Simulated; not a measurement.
A series of calculations on SnO2

**1. Relaxation**

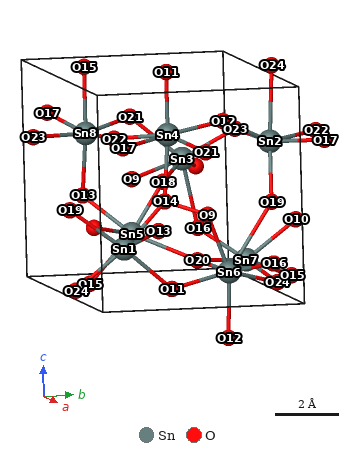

Starting structure of an amorphous cell of composition SnO2 (coarse preliminary run). A ball-and-stick model of the cell of the calculation (origin shifted), seen slightly off an axis.

Case: the quenched liquid.

Level of theory: DFT PBE, scalar-relativistic, plane waves, PAW.

Input
```yaml
crystal:
  lattice:
    - [6.715529, 0.049507, -0.251323]
    - [0.049507, 6.941236, -0.089622]
    - [-0.251323, -0.089622, 7.038805]
  atoms:
    - { symbol: Sn, position: [0.4666526637, 0.6131857899, 0.4512456167] }
    - { symbol: Sn, position: [0.3068025868, 0.4079634733, 0.8894936179] }
    - { symbol: Sn, position: [0.7707790744, 0.1700244622, 0.7307626103] }
    - { symbol: Sn, position: [0.4237630252, 0.8593453606, 0.9605122127] }
    - { symbol: Sn, position: [0.9764803608, 0.8345323788, 0.4313442126] }
    - { symbol: Sn, position: [0.4299322571, 0.1441164765, 0.3188470267] }
    - { symbol: Sn, position: [0.0055482442, 0.3874365735, 0.2950050607] }
    - { symbol: Sn, position: [0.851617318, 0.6650831331, 0.8802449132] }
    - { symbol: O, position: [0.4790375978, 0.0262961375, 0.5936567896] }
    - { symbol: O, position: [0.1352599624, 0.5891879401, 0.4942877915] }
    - { symbol: O, position: [0.4654256398, 0.8446100263, 0.2567944972] }
    - { symbol: O, position: [0.3817374106, 0.1494927055, 0.0056117156] }
    - { symbol: O, position: [0.7653590938, 0.6743886674, 0.5793976714] }
    - { symbol: O, position: [0.3918074762, 0.8479250793, 0.6480771425] }
    - { symbol: O, position: [0.8927906951, 0.6511807314, 0.1943380066] }
    - { symbol: O, position: [0.7287626038, 0.2540399249, 0.4013190949] }
    - { symbol: O, position: [0.5686273388, 0.582019101, 0.9325531103] }
    - { symbol: O, position: [0.0027236426, 0.9855883747, 0.6695060161] }
    - { symbol: O, position: [0.4590959227, 0.3518051582, 0.6375511502] }
    - { symbol: O, position: [0.1141404996, 0.1044477444, 0.3208003816] }
    - { symbol: O, position: [0.7368833643, 0.9289815161, 0.9280479283] }
    - { symbol: O, position: [0.1747602157, 0.6851873632, 0.9078788468] }
    - { symbol: O, position: [0.9569691097, 0.3663670842, 0.8915710533] }
    - { symbol: O, position: [0.3340914958, 0.4166797494, 0.2440346191] }
  symmetry: { detect: false }
basis:
  ecutwfc: 420
kpoints:
  mp_grid: { grid: [1, 1, 1], shift: [0.25, 0.25, 0.25] }
hamiltonian:
  xc: pbe
scf:
  occupations: { method: gaussian, width: 0.1 }
  lower_state_search: "off"
output:
  forces: true
  stress: true
  eigenvalues: true
relax:
  adjacent_minimum: "off"
  f_tol: 0.04
  max_steps: 70
  cell: { stress_tol: 0.3 }
```

Command:
```bash
dft run input.yaml --threads 2 --pin off --max-ram 5120MiB --backend cpu --events-out ev --progress --plain --runs-dir out
```

> What does the optimiser find from here?

The energy falls by 2.858 eV per cell of the calculation in 17 accepted moves (21 points after the start). The largest force component left free by the constraints goes from 1.5 to 0.033 eV/Å. Pressure: −1.67 GPa at the start and 0.06 GPa at the end. The line search rejected the trial step at point 9 of the run, counted from 0. The SCF was repeated 3 times at an unchanged geometry on a basis and grid sized afresh for the cell, which shifted the energy by 0.137 eV per cell of the calculation at most. O18 moves most relative to the cell: 0.89 Å along [0 3 −2]. Largest moves by element: O 0.89 Å, Sn 0.54 Å. The drawn cell changes as follows: a 6.720 → 6.638 Å (−1.2 %), b 6.942 → 6.670 Å (−3.9 %), c 7.044 → 7.466 Å (+6.0 %), α 91.5° → 83.8°, β 94.2° → 102.7°, γ 89.1° → 93.7°; the volume changes by −2.2 %. Some distances before and after: Sn7–O18 3.890 → 2.254 Å, Sn2–O10 3.214 → 2.078 Å, Sn5–O14 3.083 → 2.229 Å, Sn2–O24 2.490 → 3.282 Å. New near contacts form: Sn1–O16 (3.06 → 2.29 Å), Sn2–O10 (3.21 → 2.08 Å), Sn5–O14 (3.08 → 2.23 Å), Sn7–O18 (3.89 → 2.25 Å). Near contacts open: Sn2–O24 (2.49 → 3.28 Å), Sn4–O14 (2.20 → 2.94 Å). Bond angles that change, for instance: O10–Sn5–O18 103.3° → 138.0°, O14–Sn1–O24 141.8° → 110.0°, O16–Sn7–O20 81.9° → 112.7°.

Step by step:

| step | E − E(0), meV/atom | largest force component, eV/Å | pressure, GPa | volume, Å³/atom | note |
| --- | --- | --- | --- | --- | --- |
| 0 | 0.00 | 1.4830 | -1.67 | 13.650 |  |
| 1 | -54.48 | 1.1990 | -0.28 | 13.422 |  |
| 2 | -81.70 | 0.3614 | 0.18 | 13.201 |  |
| 3 | -91.78 | 0.3959 | 0.04 | 13.123 |  |
| 4 | -97.95 | 0.2845 | 0.17 | 13.056 |  |
| 5 | -100.07 | 0.2257 | 0.17 | 13.068 |  |
| 6 | -101.69 | 0.3448 | 0.18 | 13.129 |  |
| 7 | -102.46 | 0.3617 | -0.19 | 13.178 |  |
| 8 | -108.52 | 0.2244 | 0.55 | 13.146 |  |
| 9 | -106.99 | 0.3566 | -0.37 | 13.260 | rejected |
| 10 | -109.51 | 0.1196 | 0.34 | 13.162 |  |
| 11 | -109.61 | 0.2843 | -0.38 | 13.196 |  |
| 12 | -110.09 | 0.1422 | 0.23 | 13.160 |  |
| 13 | -110.22 | 0.1031 | -0.07 | 13.192 |  |
| 14 | -110.47 | 0.0200 | 0.02 | 13.187 |  |
| 15 | -116.17 | 0.0198 | 0.46 | 13.187 | same geometry, new basis |
| 16 | -117.64 | 0.0955 | 0.35 | 13.233 |  |
| 17 | -117.78 | 0.0702 | 0.05 | 13.293 |  |
| 18 | -117.76 | 0.0309 | -0.01 | 13.318 |  |
| 19 | -118.84 | 0.0318 | 0.10 | 13.318 | same geometry, new basis |
| 20 | -118.77 | 0.0326 | 0.05 | 13.349 |  |
| 21 | -119.09 | 0.0328 | 0.06 | 13.349 | same geometry, new basis |

Final geometry:

```
CELL_PARAMETERS angstrom
6.59079 -0.20330 -0.76663
-0.18688 6.65791 0.36123
-0.77280 0.38838 7.41611
ATOMIC_POSITIONS crystal
Sn 0.51747 0.58645 0.45379
Sn 0.27678 0.42097 0.83266
Sn 0.75979 0.17805 0.71132
Sn 0.44759 0.85867 0.97356
Sn 0.01964 0.81804 0.47087
Sn 0.40580 0.13702 0.28387
Sn 0.99925 0.33587 0.35486
Sn 0.86223 0.65100 0.92477
O 0.45603 0.02243 0.56557
O 0.13254 0.51645 0.56348
O 0.50856 0.84587 0.25521
O 0.37374 0.15178 0.99733
O 0.78701 0.70772 0.61216
O 0.36079 0.81529 0.57625
O 0.92715 0.62471 0.21924
O 0.68596 0.31869 0.39621
O 0.54954 0.58016 0.96028
O 0.99212 0.09819 0.59247
O 0.51211 0.36822 0.67830
O 0.08732 0.05961 0.27592
O 0.73605 0.94479 0.91200
O 0.16750 0.71720 0.88617
O 0.96058 0.36375 0.89119
O 0.29351 0.41896 0.27542
```

After the run, drawn alike:

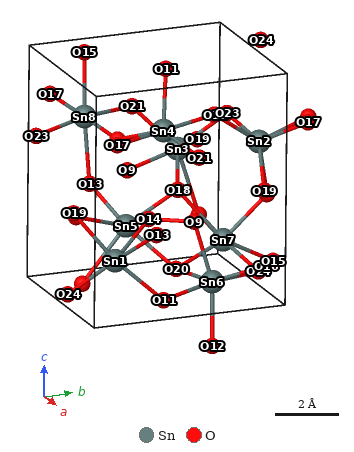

Limits of the set-up: the periodic images lie only 6.7 Å apart, so the values are limited by the cell's size.

**2. Dynamics**

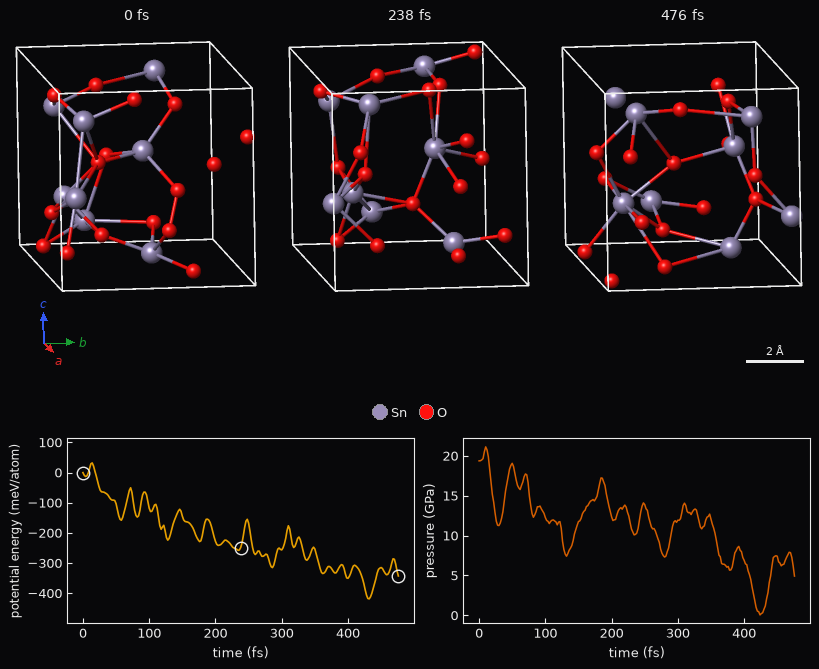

A Born-Oppenheimer molecular dynamics run of an amorphous cell of composition SnO₂ (24 atoms in the cell), 476 fs long. Frames and the history of the run. The picture is a ball-and-stick view of the simulation cell, seen slightly off an axis. Atoms that leave the cell re-enter on the other side. Bonds to atoms that aren't drawn are left out.

These are results of an electronic-structure code, DFT PBE, scalar-relativistic, plane waves, PAW, not measurements. Run with plane-wave cutoff 420 eV; k-point mesh 1 × 1 × 1; Fermi-Dirac smearing 0.259 eV; volume 1.05 times that of the reference cell; set temperature 3000 K; time step 2 fs.

The input:
```yaml
crystal:
  lattice:
    - [6.715529, 0.049507, -0.251323]
    - [0.049507, 6.941236, -0.089622]
    - [-0.251323, -0.089622, 7.038805]
  atoms:
    - { symbol: Sn, position: [0.3961283672, 0.5541642573, 0.5503374313] }
    - { symbol: Sn, position: [0.2857555263, 0.1234329682, 0.7644238863] }
    - { symbol: Sn, position: [0.7666383844, 0.1715136864, 0.7971886018] }
    - { symbol: Sn, position: [0.4408558279, 0.58178659, 0.0434888428] }
    - { symbol: Sn, position: [0.8626761962, 0.103645853, 0.4306537757] }
    - { symbol: Sn, position: [0.3690672167, 0.1508125913, 0.3241036102] }
    - { symbol: Sn, position: [0.0518048716, 0.3207948986, 0.1236975984] }
    - { symbol: Sn, position: [0.0241731267, 0.7015862911, 0.8659992763] }
    - { symbol: O, position: [0.182048725, 0.9689242695, 0.4201416888] }
    - { symbol: O, position: [0.5229100902, 0.2954932576, 0.5279690236] }
    - { symbol: O, position: [0.6144219689, 0.0310839096, 0.3028468519] }
    - { symbol: O, position: [0.422012034, 0.3295851988, 0.136053208] }
    - { symbol: O, position: [0.7922256781, 0.7212114041, 0.0292380168] }
    - { symbol: O, position: [0.6642892931, 0.6739026022, 0.4097264275] }
    - { symbol: O, position: [0.1663591191, 0.6538719185, 0.1311208764] }
    - { symbol: O, position: [0.9236240663, 0.041245747, 0.1702983468] }
    - { symbol: O, position: [0.54881562, 0.069222833, 0.8815608946] }
    - { symbol: O, position: [0.9680401175, 0.9737728762, 0.7432924115] }
    - { symbol: O, position: [0.761125269, 0.4362854396, 0.8986090187] }
    - { symbol: O, position: [0.1124403394, 0.4266069108, 0.4660250326] }
    - { symbol: O, position: [0.2153132524, 0.0712833947, 0.0391416587] }
    - { symbol: O, position: [0.2778974381, 0.7503971919, 0.7540669913] }
    - { symbol: O, position: [0.1776499468, 0.3646161205, 0.8370056733] }
    - { symbol: O, position: [0.7133082078, 0.6162929635, 0.218782059] }
  symmetry: { detect: false }
basis:
  ecutwfc: 420
  xc_grid: 1
kpoints:
  mp_grid: { grid: [1, 1, 1], shift: [0.0, 0.0, 0.0] }
hamiltonian:
  xc: pbe
scf:
  occupations: { method: fermi_dirac, width: 0.2585 }
  lower_state_search: "off"
  convergence: { dr2_threshold: 1.0e-05 }
output:
  forces: true
  stress: true
md:
  timestep: 2.0
  n_steps: 238
  ensemble: nvt_langevin
  friction: 0.03
  temperature: 3000.0
  initial_velocities: maxwell_boltzmann
  seed: 29099
```

Launched with:
```bash
dft run input.yaml --threads 2 --pin off --max-ram 5120MiB --backend cpu --events-out ev --progress --plain --runs-dir out
```

Question: What do the frames and curves show?

Answer: Root-mean-square distances from the starting positions over the second half, with the common drift of all atoms taken out: O 1.74 Å, Sn 0.81 Å. That is a large part of the typical shortest distance between atoms in the first frame, about 1.9 Å and still growing: the atoms leave their places as in a liquid. Bond changes: 2 O–O bonds break between 72 fs and 204 fs; 2 O–O bonds form between 114 fs and 170 fs. Over the second half the temperature averages 3138 K (spread ±485 K). The potential energy still changes at the end, so equilibrium isn't shown. The potential energy in the second half lies on average 292 meV per atom below the first frame. The mean pressure there is 8.6 GPa.

Limits of the set-up: the periodic images lie only 6.7 Å apart, so the values are limited by the cell's size.

Cost: 6.7 min on 2 threads of Arm Neoverse V1 (shared host), peak memory 0.49 GiB.

**3. Dynamics**

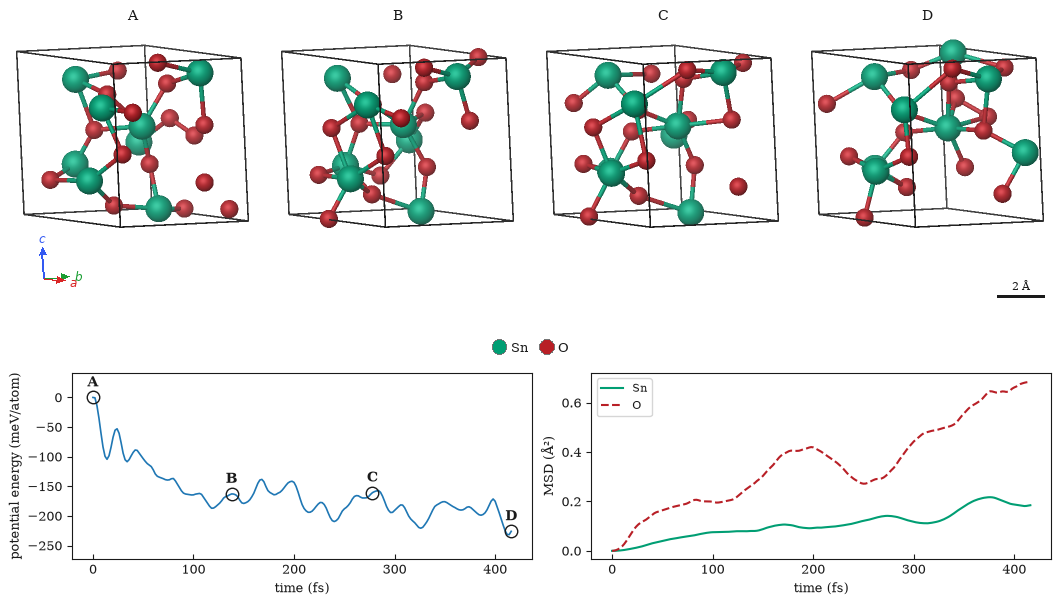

A Born-Oppenheimer molecular dynamics run of an amorphous cell of composition SnO₂ (24 atoms in the cell), 416 fs long. It starts from the last geometry of an earlier run, with fresh velocities. Frames (A at 0 fs, B at 138 fs, C at 278 fs, D at 416 fs) and the history of the run. The picture is a ball-and-stick view of the simulation cell, seen from a free direction. Atoms that leave the cell re-enter on the other side. Bonds to atoms that aren't drawn are left out.

Computed with DFT PBE, scalar-relativistic, plane waves, PAW. Set-up: plane-wave cutoff 420 eV; k-point mesh 1 × 1 × 1; Fermi-Dirac smearing 0.103 eV; volume 1.05 times that of the reference cell; set temperature 1200 K; time step 2 fs.

**Describe the run.**

Over the second half the temperature averages 1229 K (spread ±226 K). The potential energy in the second half lies on average 189 meV per atom below the first frame. The first frame is far from relaxed (forces up to 6.4 eV/Å), so much of the motion is the structure settling. The mean pressure there is 3.3 GPa. Root-mean-square distances from the starting positions over the second half, with the common drift of all atoms taken out: O 0.68 Å, Sn 0.38 Å. Against the typical shortest distance between atoms in the first frame, about 1.9 Å these are large excursions, but over 416 fs one can't yet tell strong vibration from the start of diffusion. 1 of the 24 free atoms end more than three quarters of that spacing from the start.

Limits of the set-up: the periodic images lie only 6.7 Å apart, so the values are limited by the cell's size.
